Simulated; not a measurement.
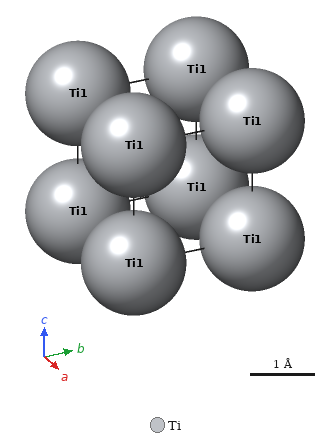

Figure 1. The structure as given in the input (spheres-only view of the cell of the calculation, seen at an oblique angle; atoms are numbered from 1 in the order of the input).

## Geometry relaxation of Ti

System: Ti (Pm-3m, 1 atom in the cell).
Method: DFT, PBE, PAW with the program's default frozen-core files, scalar-relativistic, no spin polarisation.

The structure was built on a prototype by a generator; it need not be a known phase. Its volume is 0.50 times that of the source entry. It belongs to a series of runs on one base structure; here: sc relaxed under pressure, PAW files. Figures and captions count atoms from 1; the log counts them from 0 in places.

## The program's output
```
Engine: dft, aarch64-unknown-linux-gnu
Pseudopotentials: kind: paw
Pseudopotential: Ti, paw, valence charge 12, recommended cutoff 420 eV (normal), Ti.paw
Functional definition: PBE
  parameter kappa = 0.804
  parameter beta = 0.06672455060314922
  exchange = pbe_x(kappa = kappa, mu = beta*pi^2/3)
  correlation = pbe_c(beta = beta)
Crystal: 1 atoms, lattice volume = 8.726 Å³
Basis set: ecut = 420 eV, 171 PW (Γ), exchange–correlation on 30×30×30 points (8 copies of the dense FFT grid, shifted against one another)
Bands: 10, of which v1, the nominal top of the filled ones, is band 6 counted from 1 (5 counted from 0)
Symmetry: 48 space group operations
Space group: Pm-3m (ITA 221), of the structure as read, at distance tolerance 2.1e-5 Å
k-points: 220 of 5832
Non-local potential: Ti, projectors of the file, l = 0: 3, l = 1: 2, l = 2: 3, l = 3: 1
PAW form: soft (Blöchl's): semilocal exchange-correlation on the pseudo side does not see the compensation charge
PAW one-centre angular grid: Ti, 590 points (default); XC on 64 Gauss nodes
Initial density: superposition of atomic densities (neutral atoms: chi_scale 0, normalization atom), corrected by the library's trained network
Initial wavefunctions: pseudopotential atomic-orbital guess
Functional: x = pbe(κ = 0.804, μ = 0.2195149727645171), c = pbe(β = 0.06672455060314922)
SCF iter   1: F=—  HF=-2495.550566 eV  |F-HF|=—  |Δ(HF+E_count)|=         —  Δρ=1.41e-1  dr2=1.25e0  ethr=1.77e-3  ⟨swp⟩=4.7  Hψ=12072  notcnv=0
preconditioner: auto → none  [metal: Δε(μ)=0.029 eV  Ē_g=26.162 eV  σ=0.080 eV  W_gap=0.09  n_scr=0 (ndim 8)  ℏωp=39.8 eV  f_vac=0.000  D(μ)=0.71/eV (n_scr^D=6)]
SCF iter   2: F=—  HF=-2495.252618 eV  |F-HF|=—  |Δ(HF+E_count)|=   2.98e-1  Δρ=6.10e-2  dr2=1.48e-1  ethr=1.77e-3  ⟨swp⟩=2.5  Hψ=5259  notcnv=0
SCF iter   3: F=—  HF=-2495.225412 eV  |F-HF|=—  |Δ(HF+E_count)|=   2.72e-2  Δρ=1.43e-2  dr2=1.13e-2  ethr=1.23e-3  ⟨swp⟩=3.0  Hψ=4200  notcnv=0
SCF iter   4: F=—  HF=-2495.223375 eV  |F-HF|=—  |Δ(HF+E_count)|=   2.04e-3  Δρ=1.36e-3  dr2=3.61e-5  ethr=9.46e-5  ⟨swp⟩=2.0  Hψ=3451  notcnv=0
SCF iter   5: F=—  HF=-2495.223491 eV  |F-HF|=—  |Δ(HF+E_count)|=   1.17e-4  Δρ=1.70e-4  dr2=1.29e-6  ethr=3.01e-7  ⟨swp⟩=2.1  Hψ=3335  notcnv=0
SCF iter   6: F=-2495.223491 eV  HF=-2495.223491 eV  |F-HF|=2.59e-10  |Δ(HF+E_count)|=   4.46e-7  Δρ=6.51e-6  dr2=1.29e-9  ethr=8.33e-10  ⟨swp⟩=8.9  Hψ=14971  notcnv=0
SCF 1 converged in 6 iterations: F = -2495.223491 eV  dr2 = 1.29e-9
  greatest PAW one-centre occupation: 0.999 electrons in one spin orbital (limit 2), on the Ti atom at site 0 (counted from 0), in its partial waves of l = 1
relax step   1: F+E_penalty+E_count = -2495.22349105 eV  Δ(F+E_penalty+E_count) = +0.000e0 eV  max|allowed force component| = 0.000e0 eV/Å  Δτ_max = 0.0000 Å  P = +219.857 GPa  Ω = 8.726 Å³  (6 SCF iters, dr2 threshold 1.00e-7 eV, accepted)
Crystal: 1 atoms, lattice volume = 8.574 Å³
Initial density: handed on by an earlier stage of this run
Initial wavefunctions: those handed on with the density
iter 1 solved again at ethr=1.14e-6 eV; its pass at ethr=3.10e-3 eV (dr2=1.37e-4 eV) is discarded
SCF iter   1: F=—  HF=-2495.009047 eV  |F-HF|=—  |Δ(HF+E_count)|=         —  Δρ=1.43e-3  dr2=1.06e-4  ethr=1.14e-6  ⟨swp⟩=2.3  Hψ=14477  notcnv=0
preconditioner: auto → none  [metal: Δε(μ)=0.012 eV  Ē_g=26.168 eV  σ=0.080 eV  W_gap=0.04  n_scr=0 (ndim 8)  ℏωp=40.1 eV  f_vac=0.000  D(μ)=0.80/eV (n_scr^D=6)]
SCF iter   2: F=—  HF=-2495.009113 eV  |F-HF|=—  |Δ(HF+E_count)|=   6.64e-5  Δρ=2.79e-4  dr2=1.22e-6  ethr=8.80e-7  ⟨swp⟩=2.1  Hψ=3360  notcnv=0
SCF iter   3: F=—  HF=-2495.009254 eV  |F-HF|=—  |Δ(HF+E_count)|=   1.41e-4  Δρ=1.52e-4  dr2=1.24e-6  ethr=8.33e-10  ⟨swp⟩=10.2  Hψ=17207  notcnv=0
SCF iter   4: F=-2495.009258 eV  HF=-2495.009258 eV  |F-HF|=2.09e-9  |Δ(HF+E_count)|=   3.99e-6  Δρ=1.27e-5  dr2=4.07e-9  ethr=8.33e-10  ⟨swp⟩=6.3  Hψ=14582  notcnv=0
SCF 2 converged in 4 iterations: F = -2495.009258 eV  dr2 = 4.07e-9
relax step   2: F+E_penalty+E_count = -2495.00925816 eV  Δ(F+E_penalty+E_count) = +2.142e-1 eV  max|allowed force component| = 0.000e0 eV/Å  Δτ_max = 0.0000 Å  P = +233.167 GPa  Ω = 8.574 Å³  energy of the carried Pulay correction = +3.045e-4 eV  (4 SCF iters, dr2 threshold 1.00e-7 eV, accepted)
Crystal: 1 atoms, lattice volume = 8.610 Å³
iter 1 solved again at ethr=7.08e-8 eV; its pass at ethr=3.10e-3 eV (dr2=8.49e-6 eV) is discarded
SCF iter   1: F=—  HF=-2495.060584 eV  |F-HF|=—  |Δ(HF+E_count)|=         —  Δρ=3.47e-4  dr2=6.12e-6  ethr=7.08e-8  ⟨swp⟩=2.3  Hψ=14173  notcnv=0
preconditioner: auto → none  [metal: Δε(μ)=0.021 eV  Ē_g=26.135 eV  σ=0.080 eV  W_gap=0.06  n_scr=0 (ndim 8)  ℏωp=40.0 eV  f_vac=0.000  D(μ)=0.80/eV (n_scr^D=6)]
SCF iter   2: F=—  HF=-2495.060693 eV  |F-HF|=—  |Δ(HF+E_count)|=   1.09e-4  Δρ=7.04e-5  dr2=6.19e-8  ethr=8.33e-10  ⟨swp⟩=6.9  Hψ=15802  notcnv=0
SCF iter   3: F=—  HF=-2495.060695 eV  |F-HF|=—  |Δ(HF+E_count)|=   2.12e-6  Δρ=3.67e-5  dr2=6.89e-8  ethr=5.16e-10  ⟨swp⟩=8.7  Hψ=14137  notcnv=0
SCF iter   4: F=-2495.060696 eV  HF=-2495.060696 eV  |F-HF|=5.63e-10  |Δ(HF+E_count)|=   2.49e-7  Δρ=3.82e-6  dr2=5.15e-10  ethr=5.16e-10  ⟨swp⟩=8.0  Hψ=13513  notcnv=0
SCF 3 converged in 4 iterations: F = -2495.060696 eV  dr2 = 5.15e-10
relax step   3: F+E_penalty+E_count = -2495.06069553 eV  Δ(F+E_penalty+E_count) = -5.144e-2 eV  max|allowed force component| = 0.000e0 eV/Å  Δτ_max = 0.0000 Å  P = +229.957 GPa  Ω = 8.610 Å³  energy of the carried Pulay correction = +2.325e-4 eV  (4 SCF iters, dr2 threshold 1.00e-7 eV, accepted)
Initial wavefunctions: pseudopotential atomic-orbital guess (no wavefunctions were taken with the density)
iter 1 solved again at ethr=8.24e-10 eV; its pass at ethr=3.10e-3 eV (dr2=9.88e-8 eV) is discarded
SCF iter   1: F=—  HF=-2495.060332 eV  |F-HF|=—  |Δ(HF+E_count)|=         —  Δρ=5.27e-5  dr2=3.42e-8  ethr=8.24e-10  ⟨swp⟩=3.2  Hψ=18301  notcnv=0
preconditioner: auto → none  [metal: Δε(μ)=0.021 eV  Ē_g=26.136 eV  σ=0.080 eV  W_gap=0.07  n_scr=0 (ndim 8)  ℏωp=40.0 eV  f_vac=0.000  D(μ)=0.80/eV (n_scr^D=6)]
SCF iter   2: F=—  HF=-2495.060437 eV  |F-HF|=—  |Δ(HF+E_count)|=   1.06e-4  Δρ=2.27e-5  dr2=6.79e-9  ethr=2.85e-10  ⟨swp⟩=2.3  Hψ=3702  notcnv=0
SCF iter   3: F=—  HF=-2495.060437 eV  |F-HF|=—  |Δ(HF+E_count)|=   4.66e-9  Δρ=4.84e-6  dr2=3.35e-10  ethr=5.66e-11  ⟨swp⟩=3.0  Hψ=3568  notcnv=0
SCF iter   4: F=-2495.060437 eV  HF=-2495.060437 eV  |F-HF|=1.23e-11  |Δ(HF+E_count)|=  3.21e-10  Δρ=1.03e-6  dr2=2.86e-11  ethr=1.00e-12  ⟨swp⟩=5.3  Hψ=8148  notcnv=0
SCF 4 converged in 4 iterations: F = -2495.060437 eV  dr2 = 2.86e-11
relax step   4: F+E_penalty+E_count = -2495.06043743 eV  Δ(F+E_penalty+E_count) = +2.581e-4 eV  max|allowed force component| = 0.000e0 eV/Å  Δτ_max = 0.0000 Å  P = +229.995 GPa  Ω = 8.610 Å³  stress off target by 4.62e-3 GPa  SCF on the basis re-selected at this cell (its energy is not comparable with the rows above)  (4 SCF iters)
```

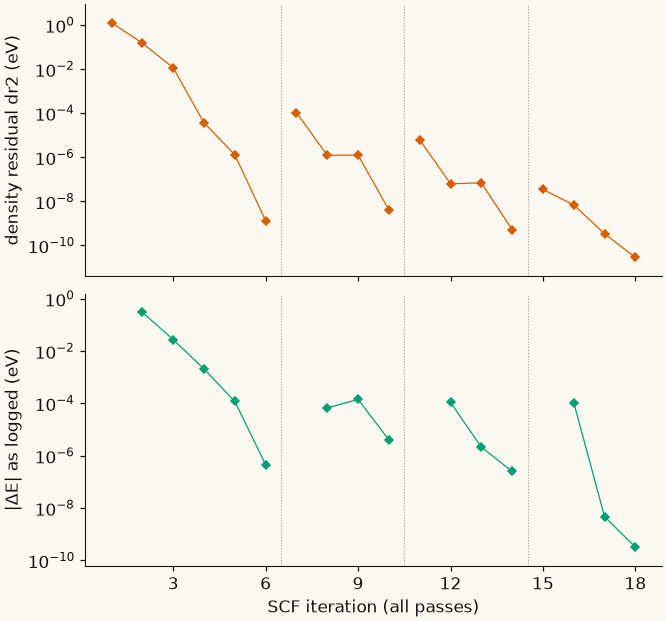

Figure 2. Convergence of the self-consistent field: density residual dr2 and size of the energy change against the SCF iteration. The dotted lines part the SCF passes of the relaxation: geometry steps, rejected trials and re-solves on a re-selected basis. The passes take 6, 4, 4 and 4 iterations.

```
basis re-selected at this cell: Δ(F+E_penalty+E_count) = +2.581e-4 eV, ΔP = +0.038 GPa vs the last step (what re-selecting the basis moved, of the pressure what is left beyond the Pulay correction that the steps carried, after the strain that the cell walked since its last selection, with what the two solves' SCF thresholds leave and, on support functions, any second-order correction that the steps lacked; it is no measure of the basis error at this ecutwfc). This SCF's stress stands 4.62e-3 GPa from its target on what of the cell is left free (relax.cell.stress_tol is 1.15e-1 GPa) and its largest allowed force component is 0.00e0 eV/Å (relax.f_tol is 5.00e-3 eV/Å): within both
SCF converged after 4 iterations
Free energy (F): -2495.060437 eV
Harris-Foulkes:  -2495.060437 eV  (|F-HF|=1.23e-11)
Internal energy: -2495.043772 eV  (E = F + TS)
E sigma→0 (E₀):  -2495.052105 eV
Entropy (-TS):   -0.016665 eV (-16.665 meV/atom)
Fermi energy:    28.218174 eV
--- Per-component energies (eV) ---
  E_band       = 21.517606
  E_kinetic    = 300.887967
  E_local      = -453.930946  (includes V_loc(G=0)·N_el)
  E_nonlocal   = 16.744852
  E_hartree    = 236.372825
  E_xc         = -103.901590
  E_vxc        = -130.785536  (∫ρ·V_xc dr)
  E_paw        = -1055.978826  (= ΣΔE_a)
  E_vpaw       = -184.144474  (= ΣTr[D̂ρ^β])
  E_aug_tail   = 0.000101  (compensation charges beyond the density's cutoff)
  E_ewald      = -1435.238155
  E_smearing   = -0.016665  (= −TS)
  E_closure    = 0.000000  (closes the sum)
  Σ components = -2495.060437   (vs F -2495.060437, Δ=0.00e0)
--- Forces (eV/Å), atoms counted from 1 ---
  atom   1  Ti    -0.00000000     0.00000000     0.00000000
  max |Σ_I F_I| component: 2.05e-33 eV/Å
--- Stress (GPa, compression-positive) ---
      229.995375      -0.000000       0.000000
       -0.000000     229.995375      -0.000000
        0.000000      -0.000000     229.995375
  P = ⅓ Tr σ = 229.9954 GPa (2299.954 kbar)
--- Band table (eV; the first three rows and the last of 220) ---
  k-point 0: bands = ["-29.6008", "-1.9753", "-1.9753", "-1.9753", "22.8136", "23.9980", "23.9980", "36.4240", "36.4240", "36.4240"]
  k-point 1: bands = ["-29.5629", "-2.1891", "-1.9575", "-1.9575", "22.9704", "24.0436", "24.2366", "36.2234", "36.2234", "36.4387"]
  k-point 2: bands = ["-29.4522", "-2.7847", "-1.9060", "-1.9060", "23.3439", "24.1764", "24.9894", "35.6710", "35.6710", "36.4813"]
  k-point 219: bands = ["-25.6041", "-5.6523", "-5.6523", "-5.6523", "23.5481", "23.5481", "23.5481", "37.7256", "39.7710", "39.7710"]
--- Relaxed structure (3 steps of the walk, 3 accepted, 1 SCFs on fresh bases) ---
  F+E_penalty+E_count = -2495.06043743 eV   max|allowed force component| = 0.000e0 eV/Å   (the final SCF, on the basis selected at the relaxed cell)
  cell:  # Å, volume = 8.6099 Å³
    - [2.0495815222788742, -1.925929944387236e-34, 3.5308715647099323e-34]
    - [-1.925929944387236e-34, 2.0495815222788742, 0.0]
    - [3.5308715647099323e-34, -1.6049416203226965e-35, 2.0495815222788742]
  atoms:
    - { symbol: Ti, position: [0.0, 0.0, 0.0] }
```

## File rho_z.tsv
```
# z_ang	rho[e/angstrom^3]
# format = dft-planar-average/11
# lattice	2.049581522	-0.000000000	0.000000000
# lattice	-0.000000000	2.049581522	0.000000000
# lattice	0.000000000	-0.000000000	2.049581522
# sites	1
# site	22	0.000000000	0.000000000	0.000000000
0.000000	2.758605e0
0.136639	2.604781e0
0.273278	2.181696e0
0.409916	1.611163e0
0.546555	1.068252e0
0.683194	6.880556e-1
0.819833	4.940693e-1
0.956471	4.258243e-1
1.093110	4.258243e-1
1.229749	4.940693e-1
1.366388	6.880556e-1
1.503026	1.068252e0
1.639665	1.611163e0
1.776304	2.181696e0
1.912943	2.604781e0
```

## Trajectory as extended XYZ (Å, eV, eV/Å), 4 frames, from step=1 to step=4
```
1
Lattice="2.0588 0.0000 0.0000 0.0000 2.0588 0.0000 0.0000 0.0000 2.0588" Properties=species:S:1:pos:R:3:forces:R:3 step=1 energy=-2495.22349 pressure_GPa=219.86
Ti    0.0000    0.0000    0.0000    0.0000   0.0000   0.0000
1
Lattice="2.0467 0.0000 0.0000 0.0000 2.0467 0.0000 0.0000 0.0000 2.0467" Properties=species:S:1:pos:R:3:forces:R:3 step=2 energy=-2495.00926 pressure_GPa=233.17
Ti    0.0000    0.0000    0.0000    0.0000   0.0000   0.0000
1
Lattice="2.0496 0.0000 0.0000 0.0000 2.0496 0.0000 0.0000 0.0000 2.0496" Properties=species:S:1:pos:R:3:forces:R:3 step=3 energy=-2495.06070 pressure_GPa=229.96
Ti    0.0000    0.0000    0.0000    0.0000   0.0000   0.0000
1
Lattice="2.0496 0.0000 0.0000 0.0000 2.0496 0.0000 0.0000 0.0000 2.0496" Properties=species:S:1:pos:R:3:forces:R:3 step=4 energy=-2495.06044 pressure_GPa=230.00
Ti    0.0000    0.0000    0.0000    0.0000   0.0000   0.0000
```

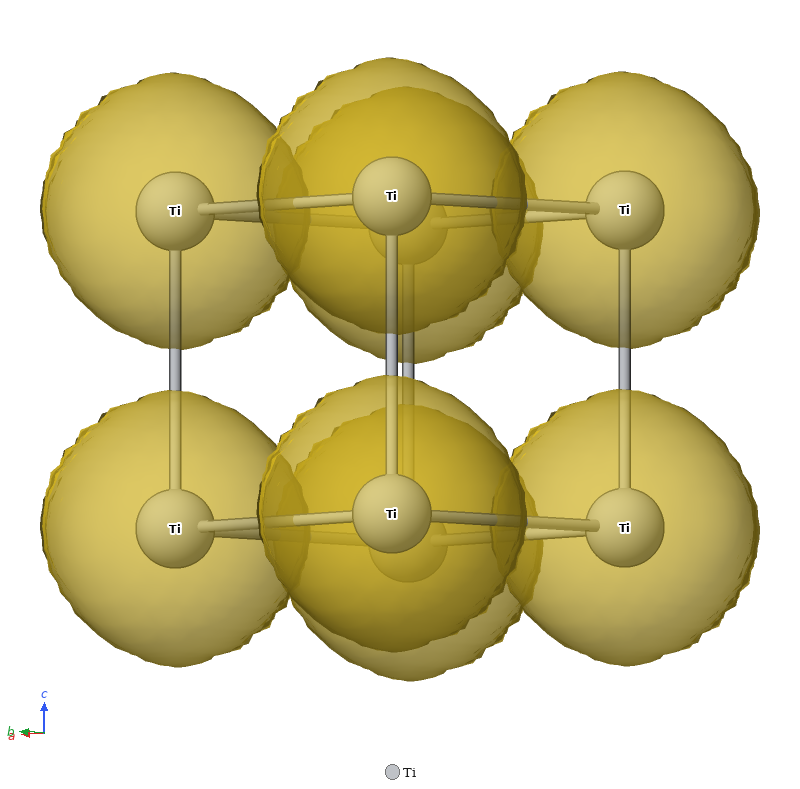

Figure 3. Isosurface of the valence electron density at 1 e/Å³ (yellow), seen at an oblique angle. Sticks mark near contacts. The outline is the cell set on symmetry axes. At this value the density breaks into separate islands; it holds about 75 % of the electrons treated as valence (semicore included). It is pinched off along the Ti–Ti (2.05 Å) contacts. On the grid the lowest density along these lines, outside the cores, is 0.74 e/Å³ (Ti–Ti, 2.05 Å). The fields are those of the smooth PAW valence density.

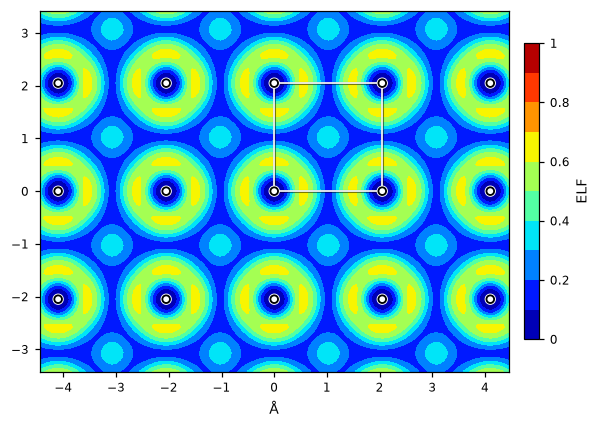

Figure 4. Electron localisation function on the (100) plane of the conventional cell. Circles mark the nuclei in the plane (Ti). Atoms in the plane: Ti. Ti–Ti (2.05 Å): the ELF is about 0.15 at the midpoint; no localised pair between them. The strong features right at Ti lie inside the PAW spheres (semicore, d or f shells) and say nothing about bonding.

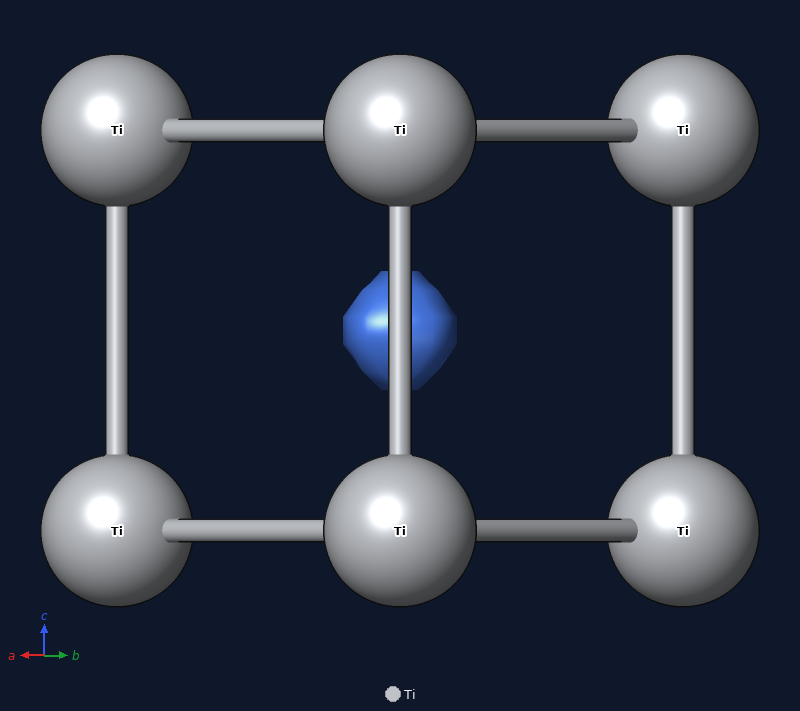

Figure 5. Isosurface of the ELF at 0.55 (blue), seen along [110]. Only the valence region is drawn (cores and ρ < 0.01 e/Å³ removed). Sticks mark near contacts. The outline is the cell set on symmetry axes. Along the contacts the grid gives the following. Ti–Ti (2.05 Å): the ELF is about 0.15 at the midpoint (no localised pair between them).

This output came from the following input.

## The input
```yaml
crystal:
  lattice:
    - [2.0587577759, 0.0, 0.0]
    - [0.0, 2.0587577759, 0.0]
    - [0.0, 0.0, 2.0587577759]
  atoms:
    - { symbol: Ti, position: [0.0, 0.0, 0.0] }
kpoints:
  mp_grid: { grid: [18, 18, 18] }
scf:
  occupations: { method: fermi_dirac, width: 0.08 }
hamiltonian:
  xc: pbe
  pseudopotentials: { kind: paw }
output:
  forces: true
  stress: true
  eigenvalues: true
  write_density: true
  write_potential: true
  elf: true
  volumetric_format: npy
relax:
  f_tol: 0.005
  max_steps: 40
  cell: { p_target: 230.0, stress_tol: 0.115 }
```

Launch command:
```bash
dft run input.yaml --threads 1 --pin off --max-ram 3584MiB --backend cpu --events-out ev --progress --plain --runs-dir out
```

## Key numbers

```json
{"quantity": "outcome", "value": "converged"}
{"quantity": "space group (tolerance 0.01 Å)", "value": "Pm-3m (221)"}
{"quantity": "electrons treated", "value": "12"}
{"quantity": "free energy", "value": "−2495.0604 eV"}
{"quantity": "Fermi energy", "value": "28.218 eV"}
{"quantity": "pressure", "value": "230.00 GPa"}
{"quantity": "final volume", "value": "8.61 Å³"}
{"quantity": "largest force (length of the vector) at the end", "value": "under 0.001 eV/Å"}
{"quantity": "final cell", "value": "a = 2.050 Å, b = 2.050 Å, c = 2.050 Å, α = 90.00°, β = 90.00°, γ = 90.00°"}
{"quantity": "hardware", "value": "1 thread of Arm Neoverse V1, 24 GiB of memory available, shared host"}
{"quantity": "wall time", "value": "9.2 s"}
{"quantity": "peak memory", "value": "0.3 GiB"}
```

## Remarks

The cell was relaxed to the target pressure of the input; what is minimised is then the enthalpy E + pV.
